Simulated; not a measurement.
# Geometry relaxation, with input and output: MoSi$_{2}$ (part 2 of 2)

Continued. System: MoSi$_{2}$ (3 atoms in the cell). Method: DFT, PBE, PAW with the program's default frozen-core files, scalar-relativistic, no spin polarisation; cutoff 420 eV, 16×16×16 k-mesh, Fermi–Dirac smearing of 0.08 eV. The structure was built on a prototype by a generator; it need not be a known phase. Its volume is 0.70 times that of the source entry. It belongs to a series of runs on one base structure; here: MoSi2 relaxed under pressure, PAW files.

Geometry of the input (Å; fractional positions):
```
-1.4276  1.4276  3.4975
1.4276  -1.4276  3.4975
1.4276  1.4276  -3.4975
Mo 0.0000  0.0000  0.0000
Si 0.3350  0.3350  0.0000
Si -0.3350  -0.3350  -0.0000
```

```
basis re-selected at this cell: Δ(F+E_penalty+E_count) = +2.837e-5 eV, ΔP = +0.000 GPa vs the last step (what re-selecting the basis moved, of the pressure what is left beyond the Pulay correction that the steps carried, after the strain that the cell walked since its last selection, with what the two solves' SCF thresholds leave and, on support functions, any second-order correction that the steps lacked; it is no measure of the basis error at this ecutwfc). The dense FFT grid was sized anew with the basis: this SCF ran on 30×30×30 points, the steps before it on 27×27×27, so part of this shift can come from that change (see relax.cell in the input reference). This SCF's stress stands 1.57e-2 GPa from its target on what of the cell is left free (relax.cell.stress_tol is 8.00e-2 GPa) and its largest allowed force component is 5.48e-5 eV/Å (relax.f_tol is 5.00e-3 eV/Å): within both
SCF converged after 4 iterations
Free energy (F): -6224.609945 eV
Harris-Foulkes:  -6224.609945 eV  (|F-HF|=3.82e-11)
Internal energy: -6224.605219 eV  (E = F + TS)
E sigma→0 (E₀):  -6224.607582 eV
Entropy (-TS):   -0.004726 eV (-1.575 meV/atom)
Fermi energy:    23.514115 eV
--- Per-component energies (eV) ---
  E_band       = 102.375875
  E_kinetic    = 573.792452
  E_local      = -906.207855  (includes V_loc(G=0)·N_el)
  E_nonlocal   = 202.704786
  E_hartree    = 366.846597
  E_xc         = -312.907997
  E_vxc        = -347.820116  (∫ρ·V_xc dr)
  E_paw        = -4231.035802  (= ΣΔE_a)
  E_vpaw       = -153.786838  (= ΣTr[D̂ρ^β])
  E_aug_tail   = 0.000031  (compensation charges beyond the density's cutoff)
  E_ewald      = -1917.797431
  E_smearing   = -0.004726  (= −TS)
  E_closure    = 0.000000  (closes the sum)
  Σ components = -6224.609945   (vs F -6224.609945, Δ=0.00e0)
--- Forces (eV/Å), atoms counted from 1 ---
  atom   1  Mo     0.00000000    -0.00000000    -0.00000000
  atom   2  Si     0.00000000    -0.00000000    -0.00005483
  atom   3  Si    -0.00000000    -0.00000000     0.00005483
  max |Σ_I F_I| component: 2.78e-17 eV/Å
--- Stress (GPa, compression-positive) ---
      159.997873       0.000000      -0.000000
        0.000000     159.997873       0.000000
       -0.000000       0.000000     160.015668
  P = ⅓ Tr σ = 160.0038 GPa (1600.038 kbar)
--- Band table (eV; the first three rows and the last of 349) ---
  k-point 0: bands = ["-36.8743", "-11.4415", "-10.8924", "-10.8924", "7.1500", "14.7799", "18.4668", "19.9198", "19.9198", "20.3502", "24.3754", "25.0416", "28.8860", "28.8860", "29.3976"]
  k-point 1: bands = ["-36.8668", "-11.4329", "-10.9325", "-10.9241", "7.3192", "14.9567", "18.5854", "19.1081", "19.3422", "21.1672", "23.6986", "25.7484", "28.7087", "28.8349", "28.9831"]
  k-point 2: bands = ["-36.8455", "-11.4087", "-11.0419", "-11.0134", "7.8113", "15.4431", "18.1776", "18.2646", "18.9344", "21.9090", "22.2007", "27.1102", "28.3687", "28.6104", "29.2197"]
  k-point 348: bands = ["-36.8695", "-11.5735", "-10.8986", "-10.8986", "9.6680", "11.6791", "17.7104", "19.8190", "22.5514", "22.5514", "23.4241", "23.4241", "24.6204", "29.1824", "29.3007"]
--- Relaxed structure (5 steps of the walk, 5 accepted, 1 SCFs on fresh bases) ---
  F+E_penalty+E_count = -6224.60994495 eV   max|allowed force component| = 5.483e-5 eV/Å   (the final SCF, on the basis selected at the relaxed cell)
  cell:  # Å, volume = 28.3615 Å³
    - [-1.4105613700633504, 1.4105613700633504, 3.563570128144313]
    - [1.4105613700633504, -1.4105613700633504, 3.563570128144313]
    - [1.4105613700633504, 1.4105613700633504, -3.563570128144313]
  atoms:
    - { symbol: Mo, position: [2.5295597986975564e-35, 1.3490985593053635e-34, 1.6020545391751192e-34] }
    - { symbol: Si, position: [0.33099372332676374, 0.33099372332676374, -6.738313347683223e-35] }
    - { symbol: Si, position: [-0.33099372332676374, -0.33099372332676374, -9.282232044067969e-35] }
```

### File rho_z.tsv
```
# z_ang	rho[e/angstrom^3]
# format = dft-planar-average/11
# lattice	-1.410561370	1.410561370	3.563570128
# lattice	1.410561370	-1.410561370	3.563570128
# lattice	1.410561370	1.410561370	-3.563570128
# sites	3
# site	42	0.000000000	0.000000000	-0.000000000
# site	14	-0.000000000	0.000000000	2.359038690
# site	14	-0.000000000	-0.000000000	-2.359038690
0.000000	1.096444e0
0.136131	1.089958e0
0.272261	1.070463e0
0.408392	1.037975e0
0.544523	9.929353e-1
0.680653	9.367056e-1
0.816784	8.718958e-1
0.952915	8.022499e-1
1.089045	7.320818e-1
1.225176	6.655762e-1
1.361307	6.062763e-1
1.497437	5.568101e-1
1.633568	5.187155e-1
1.769698	4.923579e-1
1.905829	4.771554e-1
2.041960	4.722250e-1
2.178090	4.771554e-1
2.314221	4.923579e-1
2.450352	5.187155e-1
2.586482	5.568101e-1
2.722613	6.062763e-1
2.858744	6.655762e-1
2.994874	7.320818e-1
3.131005	8.022499e-1
3.267136	8.718958e-1
3.403266	9.367056e-1
3.539397	9.929353e-1
3.675528	1.037975e0
3.811658	1.070463e0
3.947789	1.089958e0
```

### File v_z.tsv
```
# z_ang	v_es[eV]	v_tot[eV]
# format = dft-planar-average/11
# xc	pbe
# density_cutoff_ev	1680
# datasets	Mo=:simpson_from_first_knot:soft	Si=:simpson_from_first_knot:soft
# lattice	-1.410561370	1.410561370	3.563570128
# lattice	1.410561370	-1.410561370	3.563570128
# lattice	1.410561370	1.410561370	-3.563570128
# sites	3
# site	42	0.000000000	0.000000000	-0.000000000
# site	14	-0.000000000	0.000000000	2.359038690
# site	14	-0.000000000	-0.000000000	-2.359038690
0.000000	-4.314125e0	-2.031129e1
0.136131	-4.090734e0	-2.004636e1
0.272261	-3.428065e0	-1.926228e1
0.408392	-2.348693e0	-1.798642e1
0.544523	-8.902261e-1	-1.625627e1
0.680653	8.956148e-1	-1.412280e1
0.816784	2.944382e0	-1.166375e1
0.952915	5.179490e0	-8.992101e0
1.089045	7.510386e0	-6.247743e0
1.225176	9.829461e0	-3.576773e0
1.361307	1.201233e1	-1.113859e0
1.497437	1.392903e1	1.025211e0
1.633568	1.546822e1	2.747694e0
1.769698	1.656453e1	3.992761e0
1.905829	1.720647e1	4.736374e0
2.041960	1.741518e1	4.981703e0
2.178090	1.720647e1	4.736374e0
2.314221	1.656453e1	3.992761e0
2.450352	1.546822e1	2.747694e0
2.586482	1.392903e1	1.025211e0
2.722613	1.201233e1	-1.113859e0
2.858744	9.829461e0	-3.576773e0
2.994874	7.510386e0	-6.247743e0
3.131005	5.179490e0	-8.992101e0
3.267136	2.944382e0	-1.166375e1
3.403266	8.956148e-1	-1.412280e1
3.539397	-8.902261e-1	-1.625627e1
3.675528	-2.348693e0	-1.798642e1
3.811658	-3.428065e0	-1.926228e1
3.947789	-4.090734e0	-2.004636e1
```

### Trajectory as extended XYZ (Å, eV, eV/Å), 6 frames, from step=1 to step=6
```
3
Lattice="-1.4276 1.4276 3.4975 1.4276 -1.4276 3.4975 1.4276 1.4276 -3.4975" Properties=species:S:1:pos:R:3:forces:R:3 step=1 energy=-6224.68780 pressure_GPa=158.63
Mo    0.0000    0.0000    0.0000    0.0000   0.0000   0.0000
Si    0.0000    0.0000    2.3434    0.0000   0.0000  -1.1296
Si    0.0000    0.0000   -2.3434    0.0000   0.0000   1.1296
3
Lattice="-1.4138 1.4138 3.5448 1.4138 -1.4138 3.5448 1.4138 1.4138 -3.5448" Properties=species:S:1:pos:R:3:forces:R:3 step=2 energy=-6224.57892 pressure_GPa=161.39
Mo    0.0000    0.0000    0.0000    0.0000   0.0000   0.0000
Si    0.0000    0.0000    2.3615    0.0000   0.0000  -0.6398
Si    0.0000    0.0000   -2.3615    0.0000   0.0000   0.6398
3
Lattice="-1.4104 1.4104 3.5647 1.4104 -1.4104 3.5647 1.4104 1.4104 -3.5647" Properties=species:S:1:pos:R:3:forces:R:3 step=3 energy=-6224.61157 pressure_GPa=160.00
Mo    0.0000    0.0000    0.0000    0.0000   0.0000   0.0000
Si    0.0000    0.0000    2.3627    0.0000   0.0000  -0.1358
Si    0.0000    0.0000   -2.3627    0.0000   0.0000   0.1358
3
Lattice="-1.4104 1.4104 3.5640 1.4104 -1.4104 3.5640 1.4104 1.4104 -3.5640" Properties=species:S:1:pos:R:3:forces:R:3 step=4 energy=-6224.60548 pressure_GPa=160.12
Mo    0.0000    0.0000    0.0000    0.0000   0.0000   0.0000
Si    0.0000    0.0000    2.3595    0.0000   0.0000  -0.0098
Si    0.0000    0.0000   -2.3595    0.0000   0.0000   0.0098
3
Lattice="-1.4106 1.4106 3.5636 1.4106 -1.4106 3.5636 1.4106 1.4106 -3.5636" Properties=species:S:1:pos:R:3:forces:R:3 step=5 energy=-6224.60997 pressure_GPa=160.00
Mo    0.0000    0.0000    0.0000    0.0000   0.0000   0.0000
Si    0.0000    0.0000    2.3590    0.0000   0.0000  -0.0002
Si    0.0000    0.0000   -2.3590    0.0000   0.0000   0.0002
3
Lattice="-1.4106 1.4106 3.5636 1.4106 -1.4106 3.5636 1.4106 1.4106 -3.5636" Properties=species:S:1:pos:R:3:forces:R:3 step=6 energy=-6224.60995 pressure_GPa=160.00
Mo    0.0000    0.0000    0.0000    0.0000   0.0000   0.0000
Si    0.0000    0.0000    2.3590    0.0000   0.0000  -0.0001
Si    0.0000    0.0000   -2.3590    0.0000   0.0000   0.0001
```

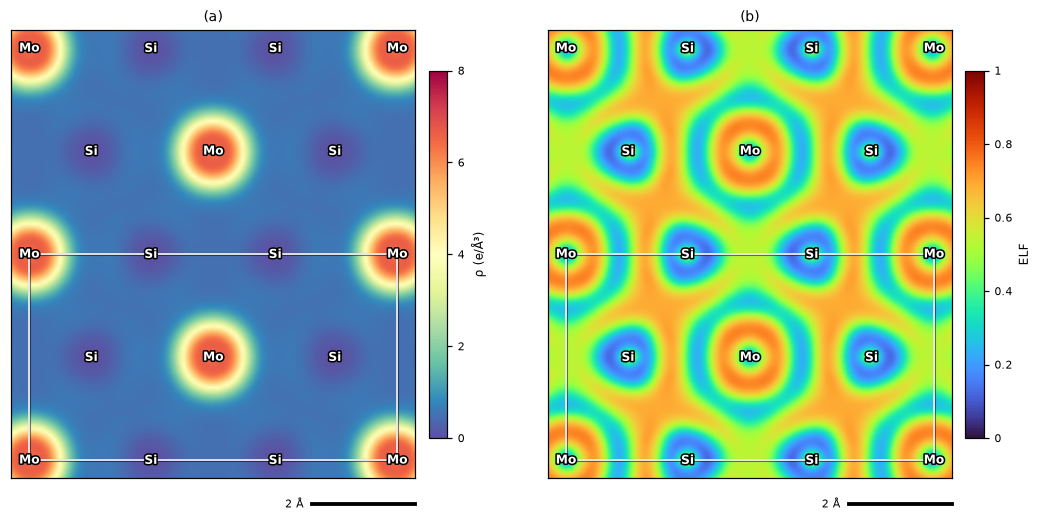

**Figure 1.** (a) valence electron density; (b) ELF on the (110) plane of the conventional cell. The section cuts through Mo and Si sites. Si–Si (2.30 Å): the density is about 0.53 e/Å³ at the midpoint, a local maximum along the line; the ELF peaks at about 0.70 between the atoms. Si–Mo (2.33 Å): ρ at the midpoint is about 0.63 e/Å³; the ELF is about 0.40 at the midpoint. Si–Si (2.41 Å): ρ at the midpoint is about 0.48 e/Å³, a local maximum along the line; the ELF is about 0.55 at the midpoint. Away from the nuclei the density in this plane falls to 0.47 e/Å³ at its lowest. The strong features right at Mo lie inside the PAW spheres (semicore, d or f shells) and say nothing about bonding. The plotted fields are those of the smooth pseudo-waves, so they aren't physical inside the PAW spheres.

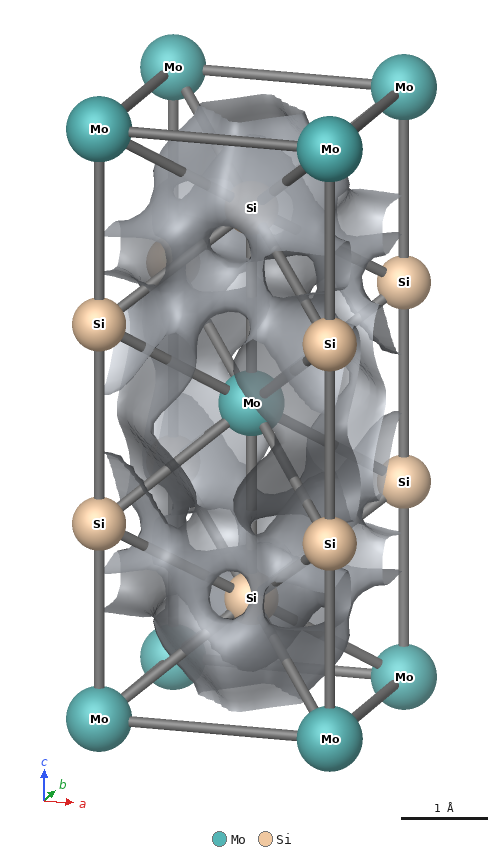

**Figure 2.** Isosurface of the electron localisation function at 0.5 (grey), seen slightly off an axis. Core shells and regions of very low density are left out. Sticks mark near contacts. The outline is the cell set on symmetry axes. The ELF exceeds this value in one network that runs through the whole crystal, counted in one cell of 6 atoms.  Values along some short contacts: Si–Si (2.30 Å): the ELF peaks at about 0.70 between the atoms. Si–Mo (2.33 Å): the ELF is about 0.40 at the midpoint.

### Key numbers

```json
{"quantity": "outcome", "value": "converged"}
{"quantity": "space group (tolerance 0.01 Å)", "value": "I4/mmm (139)"}
{"quantity": "electrons treated", "value": "22"}
{"quantity": "free energy", "value": "−6224.6099 eV"}
{"quantity": "Fermi energy", "value": "23.514 eV"}
{"quantity": "pressure", "value": "160.00 GPa"}
{"quantity": "final volume", "value": "28.36 Å³"}
{"quantity": "largest force (length of the vector) at the end", "value": "under 0.001 eV/Å"}
{"quantity": "final cell", "value": "a = 4.084 Å, b = 4.084 Å, c = 4.084 Å, α = 139.59°, β = 139.59°, γ = 58.48°"}
{"quantity": "hardware", "value": "2 threads of AMD EPYC (Zen 3), 32 GiB of memory available, shared host"}
{"quantity": "wall time", "value": "58 s (CPU time 1.9 min)"}
{"quantity": "peak memory", "value": "0.48 GiB"}
```

The cell was relaxed to the target pressure of the input; what is minimised is then the enthalpy E + pV.
